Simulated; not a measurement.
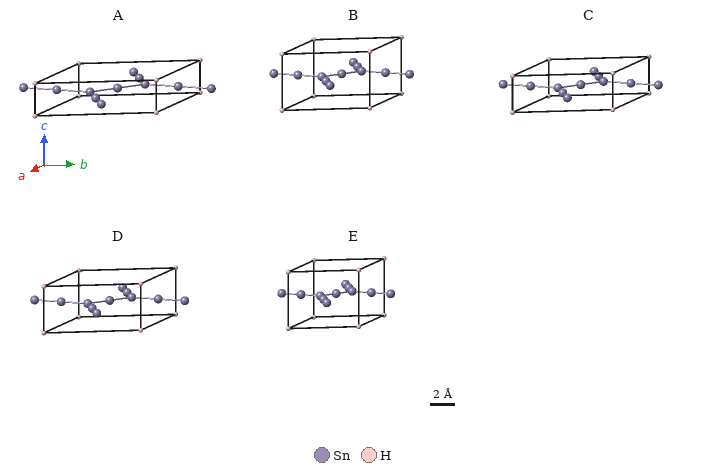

5 geometries from one relaxation of crystalline Sn₅H (a generated structure, set up in P6/mmm) (coarse preliminary run), in shuffled order. Style: ball-and-stick. Shown: the cell of the calculation, slightly off an axis.

Method: DFT PBE, scalar-relativistic, plane waves, PAW. Set-up: plane-wave cutoff 420 eV; k-point mesh 3 × 3 × 4; occupations gaussian; smearing width 0.1 eV; no spin polarisation; cell and atoms relaxed; force threshold 0.04 eV/Å; at most 70 steps.

### Put them in the order of the run, from the start to the converged end.

E, B, D, C, A. They are steps 0, 5, 10, 19, 30, at +13942 meV per atom, +2659 meV per atom, +1589 meV per atom, +655 meV per atom relative to the last. The atoms keep their places relative to the cell (all moves are under 0.005 Å). The volume changes by +70.2 %, with a = b 6.168 → 10.628 Å (+72.3 %), c 4.963 → 2.846 Å (−42.7 %). Some distances before and after: Sn–Sn 4.963 → 2.846 Å, Sn–Sn 1.780 → 3.068 Å. The space group stays P6/mmm (No. 191). The energy falls by 13942 meV per atom in 26 accepted moves (30 points after the start). All forces vanish by symmetry, so only the cell relaxes. The pressure goes from 185.22 to 0.00 GPa. The line search rejected the trial step at point 15 of the run, counted from 0. At 3 points the geometry stayed and the basis and grid were re-selected for the new cell (energy shift of 470 meV per atom at most each time). The run took 5.9 min on 1 thread of AMD EPYC (Zen 3), on a shared host, peak memory 0.53 GiB.

Limits of the set-up: without a dispersion correction the spacing of layers or molecules that only dispersion holds together is unreliable.
